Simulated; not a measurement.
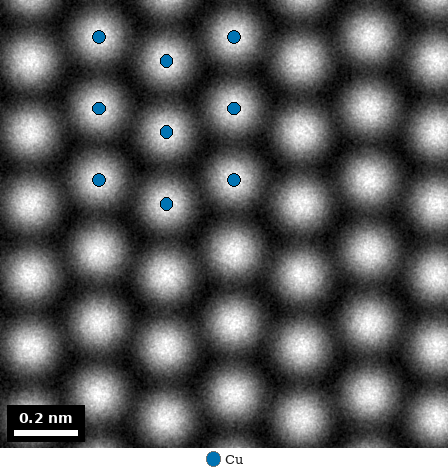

Dark-field STEM-like image of Cu (P6_3/mmc, No. 194) along [100]. The image is simulated as a sum over atoms of Z^1.7, blurred by a 1.21 Å probe (no channelling). The display is stretched by a gamma of 0.8; percentages refer to the linear signal. Shot noise was added. Structure: the geometry relaxed with the program, DFT, BLYP, plane waves (420 eV) with PAW, scalar-relativistic; the starting structure was generated, so it need not be a known form of this composition.

Coloured dots in one corner mark the columns of the model.

Describe what the image shows.

Answer. The columns repeat on a rectangular net of 2.27 × 4.29 Å (plane group p2mg). All columns are alike (Cu). The shortest distance between visible columns is 2.27 Å in projection. Along the beam the structure repeats every 2.62 Å (by the cell; the image doesn't show it).

Time and hardware: the BLYP relaxation behind this (2 atoms in its input) took 7.5 s of wall time on 2 threads of Intel Xeon Platinum 8559C (Emerald Rapids). The host was shared, so the time is rough. The program was a development build.
